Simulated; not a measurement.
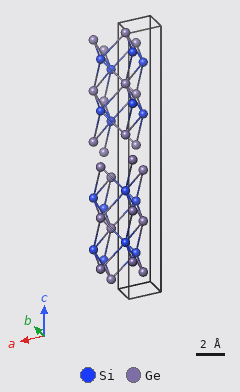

Starting structure of crystalline Si₂Ge₃ (a generated structure, set up in P6_3/mmc). The picture is a ball-and-stick view of the cell of the calculation, repeated 2 × 2 × 1 with one cell outlined, seen from a free direction.

All numbers below come from DFT PBE, scalar-relativistic, plane waves, PAW.

Input file:
```yaml
crystal:
  lattice:
    - [3.2465481074, 0.0, 0.0]
    - [-1.6232740537, 2.8115931356, 0.0]
    - [0.0, 0.0, 20.0216776188]
  atoms:
    - { symbol: Si, position: [0.3333333333, 0.6666666667, 0.6527988893] }
    - { symbol: Si, position: [0.3333333333, 0.6666666667, 0.8472011107] }
    - { symbol: Si, position: [0.6666666667, 0.3333333333, 0.1527988893] }
    - { symbol: Si, position: [0.6666666667, 0.3333333333, 0.3472011107] }
    - { symbol: Ge, position: [0.3333333333, 0.6666666667, 0.0581440381] }
    - { symbol: Ge, position: [0.3333333333, 0.6666666667, 0.25] }
    - { symbol: Ge, position: [0.3333333333, 0.6666666667, 0.4418559619] }
    - { symbol: Ge, position: [0.6666666667, 0.3333333333, 0.5581440381] }
    - { symbol: Ge, position: [0.6666666667, 0.3333333333, 0.75] }
    - { symbol: Ge, position: [0.6666666667, 0.3333333333, 0.9418559619] }
basis:
  ecutwfc: 420
kpoints:
  mp_grid: { grid: [12, 12, 2] }
hamiltonian:
  xc: pbe
scf:
  occupations: { method: gaussian, width: 0.1 }
output:
  forces: true
  stress: true
  eigenvalues: true
  write_density: true
  write_potential: true
  elf: true
  volumetric_format: npy
relax:
  adjacent_minimum: "off"
  f_tol: 0.01
  max_steps: 80
  cell: { stress_tol: 0.05 }
```

Run as
```bash
dft run input.yaml --threads 1 --pin off --max-ram 2560MiB --backend cpu --events-out ev --progress --plain --runs-dir out
```

### What does the optimiser find from here?

After 13 accepted moves (16 points after the start) the energy has fallen by 110 meV per atom. Largest force component: 0.18 eV/Å at the start, 0.00069 eV/Å at the end. The pressure goes from 0.10 to 0.00 GPa. The line search rejected the trial step at point 6 of the run, counted from 0. At 2 points the geometry stayed and the basis and grid were re-selected for the new cell (energy shift of 5.3 meV per atom at most each time). The largest moves relative to the cell, 0.088 Å, are those of Si1, Si2, Si3 and Si4. Si1 goes along −c. By element the largest moves are Si 0.088 Å, Ge 0.050 Å. The volume changes by +5.3 %, with a = b 3.247 → 3.708 Å (+14.2 %), c 20.022 → 16.158 Å (−19.3 %). Among the contacts that change: Si1–Ge8 2.666 → 2.553 Å, Si1–Ge9 2.702 → 2.708 Å. Among the angles between lasting bonds that change: Ge6–Si4–Ge7 91.4° → 70.8°, Ge7–Si4–Ge7 75.0° → 93.1°, Si4–Ge7–Si4 75.0° → 93.1°. The space group stays P6_3/mmc (No. 194).

Step by step:

```tsv
step	E − E(0), meV/atom	largest force component, eV/Å	pressure, GPa	volume, Å³/atom	note
0	0.00	0.1763	0.10	18.276	
1	-11.41	0.0707	-1.17	18.843	
2	-38.05	0.2048	1.30	18.443	
3	-66.50	0.3586	1.41	18.664	
4	-89.33	0.3330	1.30	18.875	
5	-99.82	0.2001	0.10	19.186	
6	-75.85	0.2667	-5.14	20.442	rejected
7	-102.89	0.1075	0.51	18.855	
8	-103.81	0.0353	-0.01	19.009	
9	-103.96	0.0133	-0.03	18.997	
10	-103.99	0.0033	0.00	18.971	
11	-109.31	0.0018	0.52	18.971	same geometry, new basis
12	-110.03	0.0184	0.02	19.159	
13	-110.13	0.0134	0.03	19.228	
14	-110.15	0.0047	-0.01	19.252	
15	-110.15	0.0007	0.00	19.242	
16	-110.20	0.0007	0.00	19.242	same geometry, new basis
```

The structure at the end:

```
Si Ge
1.0
     3.70819    0.00000    0.00000
    -1.85410    3.21139    0.00000
     0.00000    0.00000   16.15803
Si Ge
4 6
Direct
  0.33333 0.66667 0.64735
  0.33333 0.66667 0.85265
  0.66667 0.33333 0.14735
  0.66667 0.33333 0.35265
  0.33333 0.66667 0.06126
  0.33333 0.66667 0.25000
  0.33333 0.66667 0.43874
  0.66667 0.33333 0.56126
  0.66667 0.33333 0.75000
  0.66667 0.33333 0.93874
```

The end point in the same view:

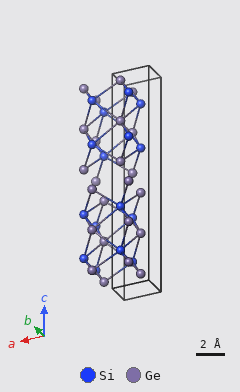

Time and hardware: the PBE cell relaxation behind this (10 atoms in its input) needed 8.4 min of wall time on one thread of Intel Xeon at 2.7 GHz, with a peak memory of 0.67 GiB. The host was shared, and the program was a development build.
